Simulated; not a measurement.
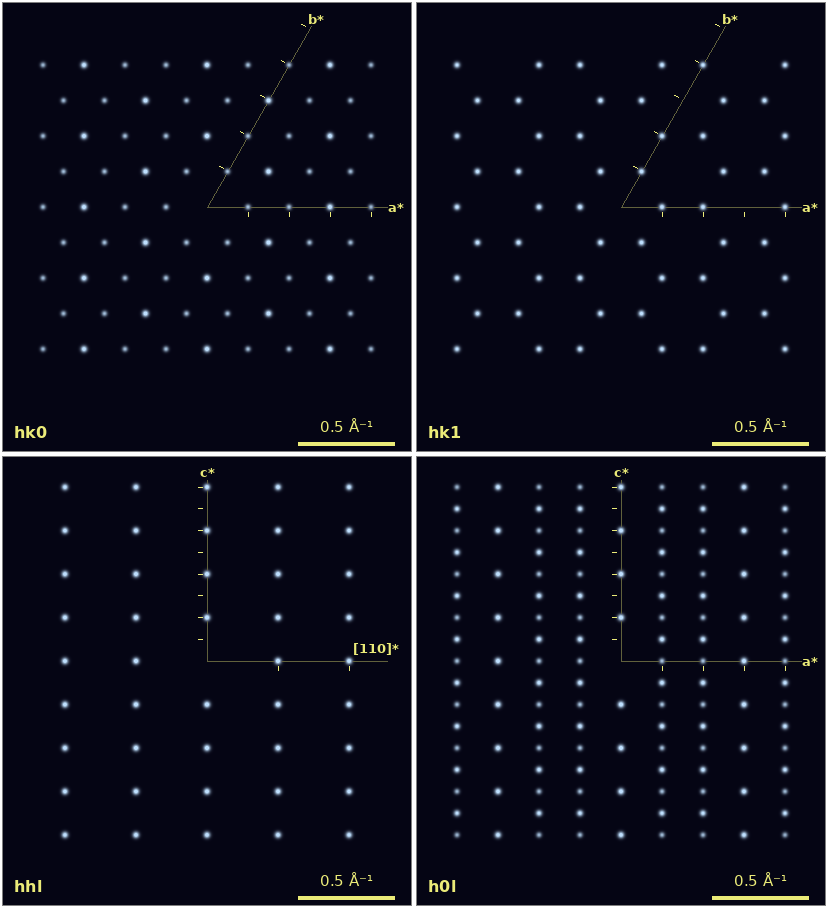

Four undistorted layers of reciprocal space, calculated for a single crystal (neutrons, kinematic |F|², B = 0.5 Å²). Tick marks count the reciprocal lattice steps of the conventional cell along each axis.

The compound is Cs. Structure: the input geometry of an electronic-structure calculation (not necessarily at equilibrium); the starting structure was generated, so it need not be a known form of this composition.

Read the reciprocal cell and give the direct cell.

Answer. a* = 0.214, b* = 0.214, c* = 0.114 Å⁻¹, γ* = 60°; the cell is hexagonal with a = 5.39 Å, c = 8.80 Å (hexagonal axes).

Which reflection conditions do the layers show?

Answer. Reflections are present only under these conditions. hkl: no condition; hk0: no condition; h0l: no condition; hhl: l = 2n; 00l: l = 2n. The lattice is primitive (P). Further gaps, such as 0 3 1, 3 0 1, 3 0 3, come from atoms on special positions, not from the group's general conditions.

Which space groups fit?

Answer. The intensities have Laue symmetry 6/mmm (the hk0 layer shows 6mm, hk1 shows 6mm). With these conditions the candidates are P6_3mc (No. 186), P-62c (No. 190), P6_3/mmc (No. 194). Diffraction geometry alone does not choose among them; the structure has P6_3/mmc.

The HSE06 single point behind this (2 atoms in its input) was stopped at its time limit after 15 min of wall time on 4 threads (processor not recorded). The program was a development build.
